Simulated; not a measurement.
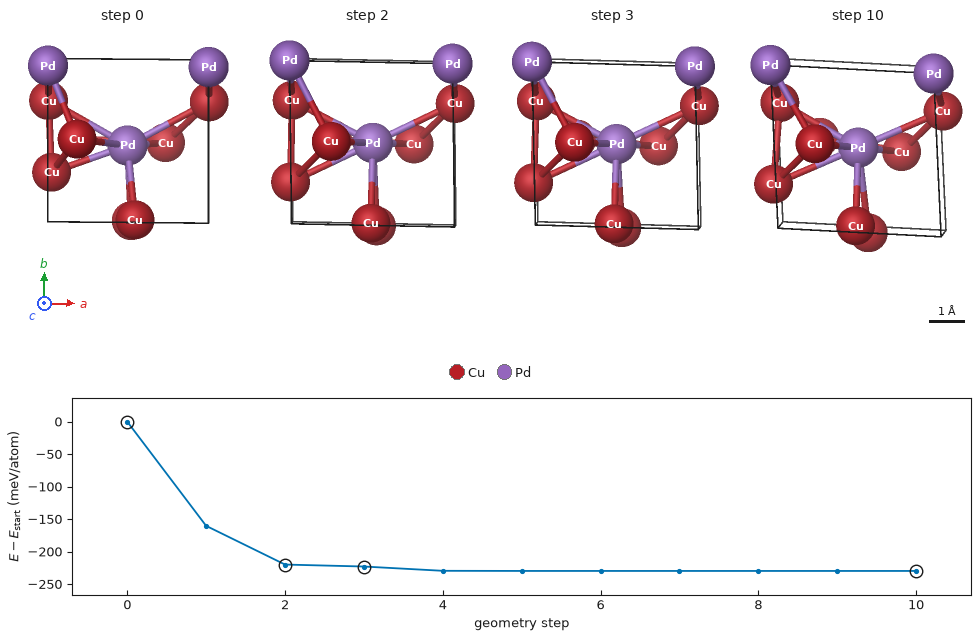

Frames of a relaxation of a crystal of Cu3Pd (built on the A15_223 type) (coarse preliminary run), marked on the history of the run. Style: ball-and-stick. Shown: the cell of the calculation, reduced to other axes, along the c axis. Lengths and directions refer to the drawn axes.

Case: A15 type (Pm-3n, No. 223); cell x1, atoms moved at random (sigma 0.15 Å) and cell strained at random (1.5 %), then relaxed without symmetry.

Computed with DFT PBE, scalar-relativistic, plane waves, PAW. Set-up: plane-wave cutoff 420 eV; k-point mesh 6 × 6 × 6; occupations gaussian; smearing width 0.1 eV; no spin polarisation; cell and atoms relaxed; force threshold 0.015 eV/Å; at most 120 steps.

**Describe the path.**

The run was cut off at its time limit before it had confirmed the relaxation, so the last structure need not be the relaxed one. A Cu atom moves most relative to the cell: 0.38 Å along [−2 −2 1]. By element the largest moves are Cu 0.38 Å, Pd 0.22 Å. Cell: a 4.661 → 4.747 Å (+1.8 %), b 4.735 → 4.747 Å (+0.3 %), c 4.768 → 4.747 Å (−0.4 %), α 91.0° → 95.4°, β 92.3° → 95.5°, γ 90.5° → 95.4°. Volume +0.3 %. Among the contacts that change: Cu–Cu 3.071 → 2.554 Å, Cu–Cu 3.041 → 2.552 Å, Cu–Pd 2.341 → 2.701 Å, Cu–Cu 2.906 → 2.553 Å. New bonds form: Cu–Cu (3.07 → 2.55 Å). Bond angles that change, for instance: Cu–Cu–Pd 119.9° → 102.9°, Pd–Cu–Pd 103.6° → 86.7°, Cu–Cu–Pd 114.5° → 129.3°. The space group (tolerance 0.01 Å) goes from P1 (No. 1) to R-3c (No. 167). After 10 geometry steps the energy has fallen by 230 meV per atom. The largest force component goes from 4.2 to 0.00053 eV/Å. The pressure goes from 9.60 to 0.00 GPa. The run took 15 min on 1 thread of AMD EPYC 9B14 (Zen 4), with other jobs on the host, peak memory 1 GiB. From step 0 to 2: a Cu atom moves most (0.32 Å), volume +0.7 %, energy −220 meV per atom. From step 2 to 3: a Cu atom moves most (0.04 Å), volume −0.4 %, energy −3.0 meV per atom. From step 3 to 10: a Cu atom moves most (0.11 Å), energy −6.8 meV per atom.

```tsv
step	E − E(0), meV/atom	largest force component, eV/Å	pressure, GPa	volume, Å³/atom
0	0.00	4.2080	9.60	13.139
1	-160.33	1.8471	4.51	13.001
2	-219.89	0.0622	-0.45	13.234
3	-222.92	0.0668	-0.01	13.187
4	-229.51	0.0127	0.17	13.167
5	-229.72	0.0028	0.01	13.180
6	-229.72	0.0015	-0.02	13.183
7	-229.72	0.0019	0.01	13.180
8	-229.72	0.0008	0.00	13.181
9	-229.72	0.0016	0.00	13.181
10	-229.72	0.0005	0.00	13.181
```
